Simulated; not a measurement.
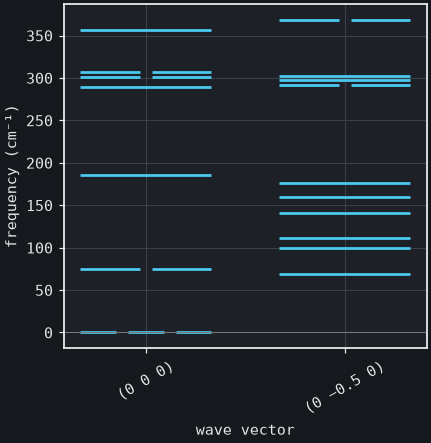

Caption: Phonon frequencies at several wave vectors (in fractions of the reciprocal vectors of the given cell) for LiCl, space group P6_3mc (No. 186) (cell built by us, not taken from a database). Imaginary frequencies are drawn as negative.

No frequency is imaginary, so the structure is stable to these displacements at the wave vectors computed. The highest mode among the wave vectors computed lies at 368.8 cm⁻¹, at (0 −0.5 0) (at the zone centre itself the field of polar modes is left out).

Calculation: harmonic phonon frequencies at the irreducible points of a q mesh with atoms at rest in the given cell, q in fractions of the reciprocal cell vectors, no long-range term at q = 0, imaginary frequencies are negative, the first points where there are many; plane waves with PAW datasets. Level: PBE, no spin polarisation.

| setting | value |
| --- | --- |
| wave cutoff | 420 eV |
| k mesh | 6×6×4 |
| occupations | fixed |
| pressure | 0 GPa |
| phonon method | linear response |
| q mesh | 2×2×1 |

Starting cell:
```yaml
crystal:
  lattice:
    - [3.92841, 0.00000, 0.00000]
    - [-1.96421, 3.40211, 0.00000]
    - [0.00000, 0.00000, 6.28389]
  atoms:
    - { symbol: Li, position: [0.33333, 0.66667, 0.81555] }
    - { symbol: Li, position: [0.66667, 0.33333, 0.31555] }
    - { symbol: Cl, position: [0.66667, 0.33333, 0.93450] }
    - { symbol: Cl, position: [0.33333, 0.66667, 0.43450] }
```

Cost: the PBE phonon run behind this took 67 s on one thread of Arm Neoverse V2, with a peak memory of 0.52 GiB. Command: `dft run input.yaml --threads 1 --pin off --max-ram 2560MiB --backend cpu --events-out ev --progress --plain --runs-dir out`. The host was shared, so the time is rough. The program was a development build.
